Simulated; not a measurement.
## Run report: Mo$_{16}$H, molecular dynamics (part 1 of 2)

- system: Mo$_{16}$H (defect cell, 17 atoms in the cell)
- method: DFT PBE, scalar-relativistic, plane waves, PAW, no spin polarisation

It belongs to a series of runs on one base structure; here: dynamics from the start. Figures and captions count atoms from 1; the log counts them from 0 in places.

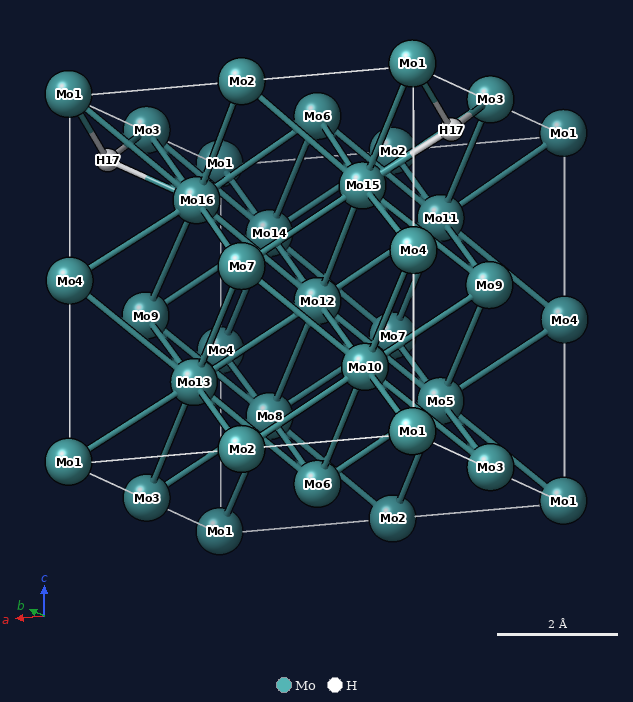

*The structure as given in the input (ball-and-stick view of the cell of the calculation, seen at an oblique angle; atoms are numbered from 1 in the order of the input). An atom can appear more than once, as a periodic image.*

**Results in brief**

| quantity | value |
| --- | --- |
| outcome | finished |
| mean temperature over the second half | 1434 K |
| trajectory | 260 steps, 195 fs |
| ensemble | nve |
| temperature in the input | 3000.0 K |
| time step | 0.75 fs |
| electrons treated | 225 |
| potential energy (free energy of the electrons) (last step) | −79309.8907 eV |
| Fermi energy (last step) | 21.103 eV |
| largest force (length of the vector) (last step) | 4.130 eV/Å |
| hardware | 2 threads of AMD EPYC (Zen 3), 24 GiB of memory available, shared host |
| wall time | 19 min (CPU time 37 min) |
| peak memory | 1 GiB |

The input asks for low accuracy. The k-point mesh may be coarse for a cell of this size, so the results may not be converged. So short a trajectory is not equilibrated.

**The input**
```yaml
accuracy: low
crystal:
  lattice:
    - [6.3, 0.0, 0.0]
    - [0.0, 6.3, 0.0]
    - [0.0, 0.0, 6.3]
  atoms:
    - { symbol: Mo, position: [-0.00050129, 0.0084444, 0.00524896] }
    - { symbol: Mo, position: [0.49950684, 0.00088405, -6.578e-05] }
    - { symbol: Mo, position: [-0.00050182, 0.4913165, 0.00525616] }
    - { symbol: Mo, position: [-0.00050936, 0.00109281, 0.49906393] }
    - { symbol: Mo, position: [0.25089214, 0.24988592, 0.25186604] }
    - { symbol: Mo, position: [0.49950599, 0.49889396, -6.041e-05] }
    - { symbol: Mo, position: [0.49947389, 0.00130657, 0.4972585] }
    - { symbol: Mo, position: [0.74814734, 0.24988837, 0.25186347] }
    - { symbol: Mo, position: [-0.00050757, 0.49868607, 0.49906462] }
    - { symbol: Mo, position: [0.25073449, 0.74988987, 0.25006046] }
    - { symbol: Mo, position: [0.25044489, 0.24989256, 0.74919955] }
    - { symbol: Mo, position: [0.49947705, 0.49848, 0.49725849] }
    - { symbol: Mo, position: [0.74825095, 0.74989176, 0.25005498] }
    - { symbol: Mo, position: [0.74854292, 0.24989113, 0.74917389] }
    - { symbol: Mo, position: [0.25807407, 0.74989011, 0.74390408] }
    - { symbol: Mo, position: [0.74081369, 0.74988984, 0.74383497] }
    - { symbol: H, position: [-0.00063272, 0.74988048, 0.87440341] }
basis:
  ecutwfc: 420.0
kpoints:
  mp_grid: { grid: [2, 2, 2] }
hamiltonian:
  xc: pbe
scf:
  occupations: { method: fermi_dirac, width: 0.15 }
  lower_state_search: "off"
md:
  timestep: 0.75
  n_steps: 260
  ensemble: nve
  temperature: 3000.0
  initial_velocities: maxwell_boltzmann
  seed: 869234
```

Launched with:
```bash
dft run input.yaml --threads 2 --pin off --max-ram 5120MiB --backend cpu --events-out ev --progress --plain --runs-dir out
```

**Log**
```
Warning: md: disabling space-group detection — thermal motion breaks the input geometry's symmetry, so no spatial operation reduces the k-mesh or symmetrises the density; time reversal is kept, so that k and −k are solved as one point where they differ and the mesh holds both, and exact exchange and, on two spinor components, a DFT+U term hold to it where the run has them: on two components no moment then forms, and a state that bears one, which a typed moment (crystal.atoms[].spin; refused beside efield: under a hybrid functional) reaches, can lie lower, under hf by electronvolts; crystal.symmetry.detect: false (a key that needs symmetry detection or time reversal refuses this as the deck is read) with time_reversal: false beside it drops time reversal too
band count auto-derived: 139 (N_el = 225.0; filled up to band 113; 135 by the electrons, moments and atoms)
Engine: dft, x86_64-unknown-linux-gnu
Pseudopotentials: kind: paw
Pseudopotential: Mo, paw, valence charge 14, recommended cutoff 420 eV (normal), Mo.paw
Pseudopotential: H, paw, valence charge 1, recommended cutoff 420 eV (normal), H.paw
Functional definition: PBE
  parameter kappa = 0.804
  parameter beta = 0.06672455060314922
  exchange = pbe_x(kappa = kappa, mu = beta*pi^2/3)
  correlation = pbe_c(beta = beta)
Crystal: 17 atoms, lattice volume = 250.047 Å³
Basis set: ecut = 420 eV, 4945 PW (Γ), exchange–correlation on 90×90×90 points (8 copies of the dense FFT grid, shifted against one another)
Bands: 139, of which v1, the nominal top of the filled ones, is band 113 counted from 1 (112 counted from 0)
Symmetry: 1 space group operations
k-points: 8
Non-local potential: Mo, projectors of the file, l = 0: 3, l = 1: 2, l = 2: 2, l = 3: 1
Non-local potential: H, projectors of the file, l = 0: 2, l = 1: 1
PAW form: soft (Blöchl's): semilocal exchange-correlation on the pseudo side does not see the compensation charge
PAW one-centre angular grid: Mo, 590 points (default); XC on 64 Gauss nodes
PAW one-centre angular grid: H, 110 points (default); XC on 64 Gauss nodes
Initial density: superposition of atomic densities (neutral atoms: chi_scale 0, normalization atom), corrected by the library's trained network
Initial wavefunctions: pseudopotential atomic-orbital guess
Functional: x = pbe(κ = 0.804, μ = 0.2195149727645171), c = pbe(β = 0.06672455060314922)
SCF iter   1: F=—  HF=-79313.038290 eV  |F-HF|=—  |Δ(HF+E_count)|=         —  Δρ=3.45e-3  dr2=6.57e-2  ethr=1.77e-3  ⟨swp⟩=5.0  Hψ=3573  notcnv=0
preconditioner: auto → Kerker (q_TF=auto, 2.681 Å⁻¹)  [metal: Δε(μ)=0.137 eV  Ē_g=4.555 eV  σ=0.150 eV  W_gap=0.22  n_scr=80 (ndim 8)  ℏωp=23.1 eV  f_vac=0.000  D(μ)=5.87/eV (n_scr^D=32)]
SCF iter   2: F=—  HF=-79313.037884 eV  |F-HF|=—  |Δ(HF+E_count)|=   4.06e-4  Δρ=1.78e-3  dr2=1.76e-2  ethr=2.92e-5  ⟨swp⟩=1.1  Hψ=1281  notcnv=0
SCF iter   3: F=—  HF=-79313.037162 eV  |F-HF|=—  |Δ(HF+E_count)|=   7.22e-4  Δρ=2.21e-4  dr2=2.57e-4  ethr=7.82e-6  ⟨swp⟩=2.0  Hψ=1290  notcnv=0
SCF iter   4: F=—  HF=-79313.037135 eV  |F-HF|=—  |Δ(HF+E_count)|=   2.74e-5  Δρ=4.07e-5  dr2=8.96e-6  ethr=1.14e-7  ⟨swp⟩=2.0  Hψ=1509  notcnv=0
SCF iter   5: F=—  HF=-79313.036888 eV  |F-HF|=—  |Δ(HF+E_count)|=   2.47e-4  Δρ=1.15e-5  dr2=5.86e-7  ethr=3.98e-9  ⟨swp⟩=2.0  Hψ=1518  notcnv=0
SCF iter   6: F=-79313.036888 eV  HF=-79313.036888 eV  |F-HF|=3.99e-9  |Δ(HF+E_count)|=   7.68e-8  Δρ=2.64e-6  dr2=1.42e-8  ethr=7.56e-12  ⟨swp⟩=3.0  Hψ=4505  notcnv=0
SCF 1 converged in 6 iterations: F = -79313.036888 eV  dr2 = 1.42e-8
  greatest PAW one-centre occupation: 0.998 electrons in one spin orbital (limit 2), on the Mo atom at site 6 (counted from 0), in its partial waves of l = 0
md step     0: t =     0.00 fs  T =  3000.0 K  F+E_penalty+E_count = -79313.03688804 eV  E_kin = 6.204480 eV  conserved = -79306.83240809 eV  (6 SCF iters)
Initial density: handed on by an earlier stage of this run
Initial wavefunctions: those handed on with the density
iter 1 solved again at ethr=1.35e-5 eV; its pass at ethr=3.10e-3 eV (dr2=3.03e-2 eV) is discarded
SCF iter   1: F=—  HF=-79313.007969 eV  |F-HF|=—  |Δ(HF+E_count)|=         —  Δρ=3.40e-3  dr2=3.10e-2  ethr=1.35e-5  ⟨swp⟩=2.1  Hψ=4776  notcnv=0
preconditioner: auto → Kerker (q_TF=auto, 2.681 Å⁻¹)  [metal: Δε(μ)=0.106 eV  Ē_g=4.556 eV  σ=0.150 eV  W_gap=0.17  n_scr=80 (ndim 8)  ℏωp=23.1 eV  f_vac=0.000  D(μ)=5.90/eV (n_scr^D=32)]
SCF iter   2: F=—  HF=-79313.004443 eV  |F-HF|=—  |Δ(HF+E_count)|=   3.53e-3  Δρ=2.00e-3  dr2=1.04e-2  ethr=1.35e-5  ⟨swp⟩=2.0  Hψ=1120  notcnv=0
SCF iter   3: F=—  HF=-79313.002349 eV  |F-HF|=—  |Δ(HF+E_count)|=   2.09e-3  Δρ=1.80e-4  dr2=6.62e-5  ethr=4.62e-6  ⟨swp⟩=2.0  Hψ=1484  notcnv=0
SCF iter   4: F=—  HF=-79313.002350 eV  |F-HF|=—  |Δ(HF+E_count)|=   3.38e-7  Δρ=3.24e-5  dr2=2.20e-6  ethr=2.94e-8  ⟨swp⟩=2.4  Hψ=2013  notcnv=0
SCF iter   5: F=—  HF=-79313.002108 eV  |F-HF|=—  |Δ(HF+E_count)|=   2.42e-4  Δρ=5.29e-6  dr2=9.22e-8  ethr=9.78e-10  ⟨swp⟩=2.1  Hψ=1597  notcnv=0
SCF iter   6: F=-79313.002108 eV  HF=-79313.002108 eV  |F-HF|=2.02e-9  |Δ(HF+E_count)|=   1.34e-8  Δρ=1.14e-6  dr2=3.81e-9  ethr=7.56e-12  ⟨swp⟩=4.4  Hψ=3419  notcnv=0
SCF 2 converged in 6 iterations: F = -79313.002108 eV  dr2 = 3.81e-9
md step     1: t =     0.75 fs  T =  2982.5 K  F+E_penalty+E_count = -79313.00210799 eV  E_kin = 6.168193 eV  conserved = -79306.83391514 eV  (6 SCF iters)
[... from here on the SCF iterations and repeated set-up lines of each step are left out, up to the last step ...]
SCF 3 converged in 6 iterations: F = -79312.888177 eV  dr2 = 4.81e-9
md step     2: t =     1.50 fs  T =  2927.2 K  F+E_penalty+E_count = -79312.88817723 eV  E_kin = 6.053879 eV  conserved = -79306.83429819 eV  (6 SCF iters)
md step     3: t =     2.25 fs  T =  2836.7 K  F+E_penalty+E_count = -79312.69902358 eV  E_kin = 5.866762 eV  conserved = -79306.83226183 eV  (6 SCF iters)
md step     4: t =     3.00 fs  T =  2730.6 K  F+E_penalty+E_count = -79312.47487578 eV  E_kin = 5.647216 eV  conserved = -79306.82766006 eV  (6 SCF iters)
md step     5: t =     3.75 fs  T =  2643.7 K  F+E_penalty+E_count = -79312.29055688 eV  E_kin = 5.467507 eV  conserved = -79306.82305016 eV  (5 SCF iters)
md step     6: t =     4.50 fs  T =  2608.1 K  F+E_penalty+E_count = -79312.21618122 eV  E_kin = 5.393893 eV  conserved = -79306.82228817 eV  (5 SCF iters)
md step     7: t =     5.25 fs  T =  2628.9 K  F+E_penalty+E_count = -79312.26303932 eV  E_kin = 5.436922 eV  conserved = -79306.82611729 eV  (3 SCF iters)
md step     8: t =     6.00 fs  T =  2679.8 K  F+E_penalty+E_count = -79312.37351665 eV  E_kin = 5.542347 eV  conserved = -79306.83116946 eV  (4 SCF iters)
md step     9: t =     6.75 fs  T =  2724.0 K  F+E_penalty+E_count = -79312.46780131 eV  E_kin = 5.633701 eV  conserved = -79306.83409990 eV  (4 SCF iters)
md step    10: t =     7.50 fs  T =  2736.2 K  F+E_penalty+E_count = -79312.49325311 eV  E_kin = 5.658946 eV  conserved = -79306.83430752 eV  (6 SCF iters)
md step    11: t =     8.25 fs  T =  2709.6 K  F+E_penalty+E_count = -79312.43690202 eV  E_kin = 5.603944 eV  conserved = -79306.83295851 eV  (4 SCF iters)
md step    12: t =     9.00 fs  T =  2649.7 K  F+E_penalty+E_count = -79312.31118250 eV  E_kin = 5.479951 eV  conserved = -79306.83123149 eV  (4 SCF iters)
md step    13: t =     9.75 fs  T =  2566.3 K  F+E_penalty+E_count = -79312.13714251 eV  E_kin = 5.307496 eV  conserved = -79306.82964635 eV  (4 SCF iters)
md step    14: t =    10.50 fs  T =  2469.7 K  F+E_penalty+E_count = -79311.93600168 eV  E_kin = 5.107745 eV  conserved = -79306.82825643 eV  (4 SCF iters)
md step    15: t =    11.25 fs  T =  2369.4 K  F+E_penalty+E_count = -79311.72730133 eV  E_kin = 4.900248 eV  conserved = -79306.82705297 eV  (5 SCF iters)
md step    16: t =    12.00 fs  T =  2273.5 K  F+E_penalty+E_count = -79311.52821912 eV  E_kin = 4.702029 eV  conserved = -79306.82619020 eV  (4 SCF iters)
md step    17: t =    12.75 fs  T =  2188.0 K  F+E_penalty+E_count = -79311.35093920 eV  E_kin = 4.525039 eV  conserved = -79306.82589979 eV  (4 SCF iters)
md step    18: t =    13.50 fs  T =  2114.5 K  F+E_penalty+E_count = -79311.19925281 eV  E_kin = 4.373022 eV  conserved = -79306.82623073 eV  (4 SCF iters)
md step    19: t =    14.25 fs  T =  2050.6 K  F+E_penalty+E_count = -79311.06790093 eV  E_kin = 4.240976 eV  conserved = -79306.82692520 eV  (4 SCF iters)
md step    20: t =    15.00 fs  T =  1991.5 K  F+E_penalty+E_count = -79310.94623934 eV  E_kin = 4.118648 eV  conserved = -79306.82759109 eV  (6 SCF iters)
md step    21: t =    15.75 fs  T =  1932.1 K  F+E_penalty+E_count = -79310.82389106 eV  E_kin = 3.995918 eV  conserved = -79306.82797347 eV  (4 SCF iters)
md step    22: t =    16.50 fs  T =  1869.6 K  F+E_penalty+E_count = -79310.69462276 eV  E_kin = 3.866557 eV  conserved = -79306.82806597 eV  (3 SCF iters)
md step    23: t =    17.25 fs  T =  1802.9 K  F+E_penalty+E_count = -79310.55671066 eV  E_kin = 3.728670 eV  conserved = -79306.82804107 eV  (4 SCF iters)
md step    24: t =    18.00 fs  T =  1732.2 K  F+E_penalty+E_count = -79310.41068537 eV  E_kin = 3.582567 eV  conserved = -79306.82811881 eV  (4 SCF iters)
md step    25: t =    18.75 fs  T =  1657.4 K  F+E_penalty+E_count = -79310.25631456 eV  E_kin = 3.427852 eV  conserved = -79306.82846273 eV  (4 SCF iters)
md step    26: t =    19.50 fs  T =  1576.9 K  F+E_penalty+E_count = -79310.09037587 eV  E_kin = 3.261284 eV  conserved = -79306.82909154 eV  (4 SCF iters)
md step    27: t =    20.25 fs  T =  1487.7 K  F+E_penalty+E_count = -79309.90658059 eV  E_kin = 3.076814 eV  conserved = -79306.82976622 eV  (4 SCF iters)
md step    28: t =    21.00 fs  T =  1387.4 K  F+E_penalty+E_count = -79309.69922973 eV  E_kin = 2.869306 eV  conserved = -79306.82992350 eV  (4 SCF iters)
md step    29: t =    21.75 fs  T =  1277.6 K  F+E_penalty+E_count = -79309.47118552 eV  E_kin = 2.642275 eV  conserved = -79306.82891034 eV  (4 SCF iters)
md step    30: t =    22.50 fs  T =  1168.0 K  F+E_penalty+E_count = -79309.24232632 eV  E_kin = 2.415647 eV  conserved = -79306.82667946 eV  (6 SCF iters)
md step    31: t =    23.25 fs  T =  1075.5 K  F+E_penalty+E_count = -79309.04872271 eV  E_kin = 2.224327 eV  conserved = -79306.82439588 eV  (4 SCF iters)
md step    32: t =    24.00 fs  T =  1016.0 K  F+E_penalty+E_count = -79308.92503175 eV  E_kin = 2.101205 eV  conserved = -79306.82382644 eV  (4 SCF iters)
md step    33: t =    24.75 fs  T =   993.1 K  F+E_penalty+E_count = -79308.87954051 eV  E_kin = 2.053905 eV  conserved = -79306.82563525 eV  (4 SCF iters)
md step    34: t =    25.50 fs  T =   994.3 K  F+E_penalty+E_count = -79308.88500711 eV  E_kin = 2.056273 eV  conserved = -79306.82873381 eV  (4 SCF iters)
md step    35: t =    26.25 fs  T =   997.3 K  F+E_penalty+E_count = -79308.89405939 eV  E_kin = 2.062518 eV  conserved = -79306.83154100 eV  (5 SCF iters)
md step    36: t =    27.00 fs  T =   981.3 K  F+E_penalty+E_count = -79308.86272859 eV  E_kin = 2.029558 eV  conserved = -79306.83317079 eV  (4 SCF iters)
md step    37: t =    27.75 fs  T =   934.2 K  F+E_penalty+E_count = -79308.76541421 eV  E_kin = 1.932129 eV  conserved = -79306.83328475 eV  (4 SCF iters)
md step    38: t =    28.50 fs  T =   855.8 K  F+E_penalty+E_count = -79308.60156575 eV  E_kin = 1.769968 eV  conserved = -79306.83159757 eV  (5 SCF iters)
md step    39: t =    29.25 fs  T =   759.8 K  F+E_penalty+E_count = -79308.39953584 eV  E_kin = 1.571313 eV  conserved = -79306.82822303 eV  (5 SCF iters)
md step    40: t =    30.00 fs  T =   671.2 K  F+E_penalty+E_count = -79308.21262530 eV  E_kin = 1.388074 eV  conserved = -79306.82455153 eV  (6 SCF iters)
md step    41: t =    30.75 fs  T =   615.9 K  F+E_penalty+E_count = -79308.09667716 eV  E_kin = 1.273732 eV  conserved = -79306.82294534 eV  (5 SCF iters)
md step    42: t =    31.50 fs  T =   605.0 K  F+E_penalty+E_count = -79308.07570796 eV  E_kin = 1.251158 eV  conserved = -79306.82455026 eV  (4 SCF iters)
md step    43: t =    32.25 fs  T =   627.6 K  F+E_penalty+E_count = -79308.12581655 eV  E_kin = 1.297910 eV  conserved = -79306.82790694 eV  (4 SCF iters)
md step    44: t =    33.00 fs  T =   659.9 K  F+E_penalty+E_count = -79308.19545302 eV  E_kin = 1.364861 eV  conserved = -79306.83059247 eV  (4 SCF iters)
md step    45: t =    33.75 fs  T =   681.2 K  F+E_penalty+E_count = -79308.24031958 eV  E_kin = 1.408878 eV  conserved = -79306.83144130 eV  (4 SCF iters)
md step    46: t =    34.50 fs  T =   682.3 K  F+E_penalty+E_count = -79308.24197547 eV  E_kin = 1.411167 eV  conserved = -79306.83080844 eV  (4 SCF iters)
md step    47: t =    35.25 fs  T =   664.8 K  F+E_penalty+E_count = -79308.20455076 eV  E_kin = 1.374962 eV  conserved = -79306.82958894 eV  (4 SCF iters)
md step    48: t =    36.00 fs  T =   635.4 K  F+E_penalty+E_count = -79308.14246259 eV  E_kin = 1.314026 eV  conserved = -79306.82843643 eV  (4 SCF iters)
md step    49: t =    36.75 fs  T =   601.1 K  F+E_penalty+E_count = -79308.07068454 eV  E_kin = 1.243108 eV  conserved = -79306.82757633 eV  (4 SCF iters)
md step    50: t =    37.50 fs  T =   567.6 K  F+E_penalty+E_count = -79308.00092255 eV  E_kin = 1.173954 eV  conserved = -79306.82696859 eV  (6 SCF iters)
md step    51: t =    38.25 fs  T =   539.2 K  F+E_penalty+E_count = -79307.94171678 eV  E_kin = 1.115186 eV  conserved = -79306.82653104 eV  (4 SCF iters)
md step    52: t =    39.00 fs  T =   518.8 K  F+E_penalty+E_count = -79307.89931846 eV  E_kin = 1.073058 eV  conserved = -79306.82626016 eV  (5 SCF iters)
md step    53: t =    39.75 fs  T =   508.4 K  F+E_penalty+E_count = -79307.87756612 eV  E_kin = 1.051356 eV  conserved = -79306.82620980 eV  (3 SCF iters)
md step    54: t =    40.50 fs  T =   508.0 K  F+E_penalty+E_count = -79307.87702661 eV  E_kin = 1.050633 eV  conserved = -79306.82639315 eV  (3 SCF iters)
md step    55: t =    41.25 fs  T =   516.4 K  F+E_penalty+E_count = -79307.89478460 eV  E_kin = 1.068066 eV  conserved = -79306.82671879 eV  (4 SCF iters)
md step    56: t =    42.00 fs  T =   531.3 K  F+E_penalty+E_count = -79307.92579458 eV  E_kin = 1.098772 eV  conserved = -79306.82702262 eV  (3 SCF iters)
md step    57: t =    42.75 fs  T =   550.3 K  F+E_penalty+E_count = -79307.96532526 eV  E_kin = 1.138160 eV  conserved = -79306.82716552 eV  (4 SCF iters)
md step    58: t =    43.50 fs  T =   572.5 K  F+E_penalty+E_count = -79308.01107399 eV  E_kin = 1.183961 eV  conserved = -79306.82711312 eV  (3 SCF iters)
md step    59: t =    44.25 fs  T =   598.0 K  F+E_penalty+E_count = -79308.06373587 eV  E_kin = 1.236793 eV  conserved = -79306.82694275 eV  (3 SCF iters)
md step    60: t =    45.00 fs  T =   628.1 K  F+E_penalty+E_count = -79308.12583872 eV  E_kin = 1.299050 eV  conserved = -79306.82678895 eV  (6 SCF iters)
md step    61: t =    45.75 fs  T =   663.8 K  F+E_penalty+E_count = -79308.19969982 eV  E_kin = 1.372940 eV  conserved = -79306.82676012 eV  (3 SCF iters)
md step    62: t =    46.50 fs  T =   705.4 K  F+E_penalty+E_count = -79308.28577565 eV  E_kin = 1.458896 eV  conserved = -79306.82687917 eV  (3 SCF iters)
md step    63: t =    47.25 fs  T =   752.0 K  F+E_penalty+E_count = -79308.38227375 eV  E_kin = 1.555185 eV  conserved = -79306.82708870 eV  (4 SCF iters)
md step    64: t =    48.00 fs  T =   802.0 K  F+E_penalty+E_count = -79308.48598536 eV  E_kin = 1.658680 eV  conserved = -79306.82730518 eV  (4 SCF iters)
md step    65: t =    48.75 fs  T =   853.9 K  F+E_penalty+E_count = -79308.59353951 eV  E_kin = 1.766059 eV  conserved = -79306.82748013 eV  (4 SCF iters)
md step    66: t =    49.50 fs  T =   906.4 K  F+E_penalty+E_count = -79308.70217262 eV  E_kin = 1.874547 eV  conserved = -79306.82762581 eV  (3 SCF iters)
md step    67: t =    50.25 fs  T =   958.2 K  F+E_penalty+E_count = -79308.80960888 eV  E_kin = 1.981811 eV  conserved = -79306.82779824 eV  (4 SCF iters)
md step    68: t =    51.00 fs  T =  1008.3 K  F+E_penalty+E_count = -79308.91329514 eV  E_kin = 2.085241 eV  conserved = -79306.82805411 eV  (3 SCF iters)
md step    69: t =    51.75 fs  T =  1054.7 K  F+E_penalty+E_count = -79309.00961189 eV  E_kin = 2.181204 eV  conserved = -79306.82840818 eV  (4 SCF iters)
md step    70: t =    52.50 fs  T =  1095.1 K  F+E_penalty+E_count = -79309.09366701 eV  E_kin = 2.264854 eV  conserved = -79306.82881267 eV  (6 SCF iters)
md step    71: t =    53.25 fs  T =  1127.0 K  F+E_penalty+E_count = -79309.16001352 eV  E_kin = 2.330857 eV  conserved = -79306.82915654 eV  (3 SCF iters)
md step    72: t =    54.00 fs  T =  1148.4 K  F+E_penalty+E_count = -79309.20430102 eV  E_kin = 2.375014 eV  conserved = -79306.82928698 eV  (4 SCF iters)
md step    73: t =    54.75 fs  T =  1158.7 K  F+E_penalty+E_count = -79309.22552268 eV  E_kin = 2.396464 eV  conserved = -79306.82905915 eV  (4 SCF iters)
md step    74: t =    55.50 fs  T =  1160.3 K  F+E_penalty+E_count = -79309.22806274 eV  E_kin = 2.399639 eV  conserved = -79306.82842345 eV  (5 SCF iters)
md step    75: t =    56.25 fs  T =  1157.9 K  F+E_penalty+E_count = -79309.22223081 eV  E_kin = 2.394707 eV  conserved = -79306.82752332 eV  (4 SCF iters)
md step    76: t =    57.00 fs  T =  1158.1 K  F+E_penalty+E_count = -79309.22193782 eV  E_kin = 2.395228 eV  conserved = -79306.82670990 eV  (3 SCF iters)
md step    77: t =    57.75 fs  T =  1166.8 K  F+E_penalty+E_count = -79309.23943644 eV  E_kin = 2.413049 eV  conserved = -79306.82638786 eV  (4 SCF iters)
md step    78: t =    58.50 fs  T =  1185.9 K  F+E_penalty+E_count = -79309.27944318 eV  E_kin = 2.452693 eV  conserved = -79306.82675048 eV  (4 SCF iters)
md step    79: t =    59.25 fs  T =  1213.0 K  F+E_penalty+E_count = -79309.33639490 eV  E_kin = 2.508766 eV  conserved = -79306.82762892 eV  (4 SCF iters)
md step    80: t =    60.00 fs  T =  1241.9 K  F+E_penalty+E_count = -79309.39696366 eV  E_kin = 2.568364 eV  conserved = -79306.82859929 eV  (6 SCF iters)
```
